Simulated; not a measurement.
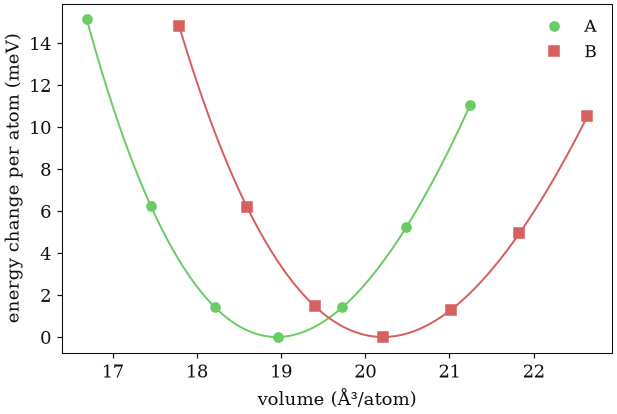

The figure compares two calculations of the energy against volume, each curve from its own zero. The first is for Li, space group R-3m (No. 166).

The cell holds 3 atoms.

Calculation: plane-wave DFT, scalar-relativistic PAW made under PBE with cores redone for the functional, no dispersion; the given relaxed cell is scaled uniformly, energy at zero smearing counts from the unscaled cell, pressure at the given Fermi-Dirac smearing is positive in compression. Level: PBEsol, no spin polarisation.

- wave cutoff: 420 eV
- smearing width: 0.1 eV
- k mesh: 13×13×13

In the second, the level changes from PBEsol to LDA, each curve being scaled from that level's own relaxed cell. The second calculation uses k mesh 14×14×14.

### Which of A and B is the second calculation, and what did the change do?

A. The equilibrium volume falls from 20.21 to 18.95 Å³/atom (−6.2 %) and the bulk modulus rises from 13.6 to 15.0 GPa (+10 %).

V0 and the bulk modulus come from third-order Birch–Murnaghan fits.

Cost: 14 timed runs behind this (inputs of 3 atoms) needed 3.4 to 4.9 s of wall time each (median 4.2 s), on 2 threads of Arm Neoverse V1 (where recorded). Some hosts were shared, and the program was a development build.
